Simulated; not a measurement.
System: CdI2-type SnS$_{2}$, space group P-3m1, 3 atoms in the cell, relaxed with r2SCAN+rVV10; a = 3.661 Å, c = 5.962 Å (hexagonal axes). Starting point: PBE, built-in PAW set, no spin polarisation, no spin-orbit coupling, 6×6×2 k mesh, 420 eV cutoff, fixed occupations. Many-body step: G0W0 with empty bands 206, screening cutoff 120 eV and frequency treatment contour deformation.

In PBE the smallest gap over these k points is 1.52 eV, with direct gaps of 1.95 eV at Γ, 1.98 eV at M and 2.09 eV at L.

Q: What does G0W0 give?

A: Over the k points that were corrected, the smallest gap goes from 1.52 eV in PBE (Γ to L) to 2.38 eV in G0W0 (Γ to L), a change of +0.86 eV (+56 %). Counted from the valence top, the lowest empty level moves by +0.86 eV at Γ, +0.85 eV at M and +0.86 eV at L; over the 12 points that were corrected the shifts run from +0.85 to +1.02 eV: a spread of 0.17 eV on a mean of 0.92 eV, so one scissor shift describes this level only roughly. The top filled level also moves against the valence top, by +0.09 eV at A. The quasiparticle weight (renormalisation factor) lies between 0.71 and 0.78 for the top filled and first empty levels.

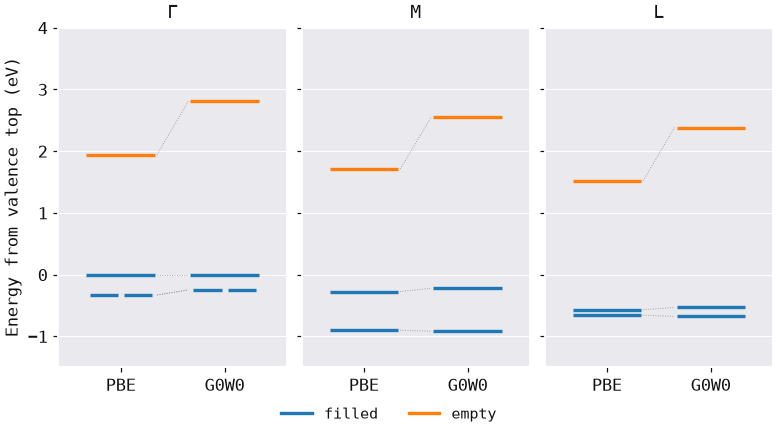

Levels at Γ, M and L in PBE and in G0W0, each set counted from its own valence top. Degenerate partners of corrected states are drawn at the same energy.

| k point | PBE direct gap (eV) | G0W0 direct gap (eV) |
| --- | --- | --- |
| Γ | 1.95 | 2.81 |
| M | 1.98 | 2.78 |
| L | 2.09 | 2.91 |

The k mesh is coarse (spacing up to 0.53 Å⁻¹), so the values aren't converged. Spin-orbit coupling is left out, which matters for Sn. Bands, cutoffs and mesh are finite, so these values aren't at the basis limit.

Time and hardware: the run behind this (3 atoms in its input) took 70 s of wall time on 2 threads (processor not recorded). Launch command: `dft run input.yaml --threads 2 --pin off --max-ram 2211MiB --backend cpu --events-out ev --progress --plain --runs-dir out`. The program was a development build.
